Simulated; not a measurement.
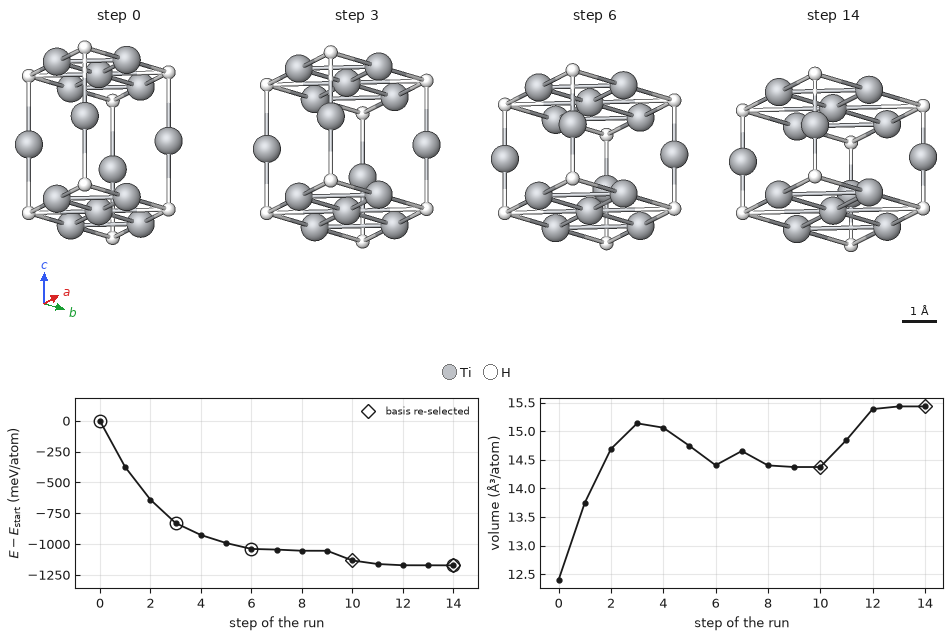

Frames of a relaxation of solid Ti₄H (a generated structure, set up in P6/mmm) (coarse preliminary run), marked on the history of the run. The picture is a ball-and-stick view of the cell of the calculation, seen from a free direction.

Level of theory: DFT PBE, scalar-relativistic, plane waves, PAW. Settings: plane-wave cutoff 420 eV; k-point mesh 6 × 6 × 4; occupations gaussian; smearing width 0.1 eV; no spin polarisation; cell and atoms relaxed; force threshold 0.04 eV/Å; at most 70 steps.

Describe the path.

Answer. After 12 accepted moves (14 points after the start) the energy has fallen by 1172 meV per atom. All forces vanish by symmetry, so only the cell relaxes. The pressure goes from 43.20 to 0.06 GPa. The SCF was repeated twice at an unchanged geometry on a basis and grid sized afresh for the cell, which shifted the energy by 78.6 meV per atom at most. No atom moves by more than 0.005 Å relative to the cell. The volume changes by +24.4 %, with a = b 4.153 → 5.357 Å (+29.0 %), c 4.151 → 3.105 Å (−25.2 %). Near-neighbour distances that change, for instance: Ti–Ti 4.151 → 3.105 Å, Ti–Ti 2.076 → 2.678 Å, H–Ti 2.076 → 2.678 Å, H–Ti 2.076 → 1.553 Å. The space group stays P6/mmm (No. 191). The run took 56 s on 1 thread of Intel(R) Xeon(R) Processor @ 2.70GHz, on a shared host, peak memory 0.39 GiB. Energy changes below include the shifts from bases selected anew. From step 0 to 3: volume +22.1 %, energy −829 meV per atom. From step 3 to 6: volume −4.8 %, energy −210 meV per atom. From step 6 to 14: volume +7.1 %, energy −133 meV per atom.

```json
{"step": "0", "E − E(0), meV/atom": "0.00", "pressure, GPa": "43.20", "volume, Å³/atom": "12.401", "note": ""}
{"step": "1", "E − E(0), meV/atom": "-374.54", "pressure, GPa": "23.67", "volume, Å³/atom": "13.748", "note": ""}
{"step": "2", "E − E(0), meV/atom": "-639.19", "pressure, GPa": "11.96", "volume, Å³/atom": "14.689", "note": ""}
{"step": "3", "E − E(0), meV/atom": "-829.08", "pressure, GPa": "4.35", "volume, Å³/atom": "15.137", "note": ""}
{"step": "4", "E − E(0), meV/atom": "-926.05", "pressure, GPa": "1.51", "volume, Å³/atom": "15.061", "note": ""}
{"step": "5", "E − E(0), meV/atom": "-991.18", "pressure, GPa": "1.31", "volume, Å³/atom": "14.743", "note": ""}
{"step": "6", "E − E(0), meV/atom": "-1039.04", "pressure, GPa": "1.68", "volume, Å³/atom": "14.404", "note": ""}
{"step": "7", "E − E(0), meV/atom": "-1044.34", "pressure, GPa": "-4.24", "volume, Å³/atom": "14.653", "note": ""}
{"step": "8", "E − E(0), meV/atom": "-1053.74", "pressure, GPa": "-0.10", "volume, Å³/atom": "14.401", "note": ""}
{"step": "9", "E − E(0), meV/atom": "-1054.01", "pressure, GPa": "-0.05", "volume, Å³/atom": "14.373", "note": ""}
{"step": "10", "E − E(0), meV/atom": "-1132.59", "pressure, GPa": "7.09", "volume, Å³/atom": "14.373", "note": "same geometry, new basis"}
{"step": "11", "E − E(0), meV/atom": "-1161.40", "pressure, GPa": "3.66", "volume, Å³/atom": "14.845", "note": ""}
{"step": "12", "E − E(0), meV/atom": "-1171.49", "pressure, GPa": "0.29", "volume, Å³/atom": "15.386", "note": ""}
{"step": "13", "E − E(0), meV/atom": "-1171.78", "pressure, GPa": "0.09", "volume, Å³/atom": "15.433", "note": ""}
{"step": "14", "E − E(0), meV/atom": "-1172.25", "pressure, GPa": "0.06", "volume, Å³/atom": "15.433", "note": "same geometry, new basis"}
```

Limits of the set-up: the k-point mesh may be coarse for a cell with partly filled bands.
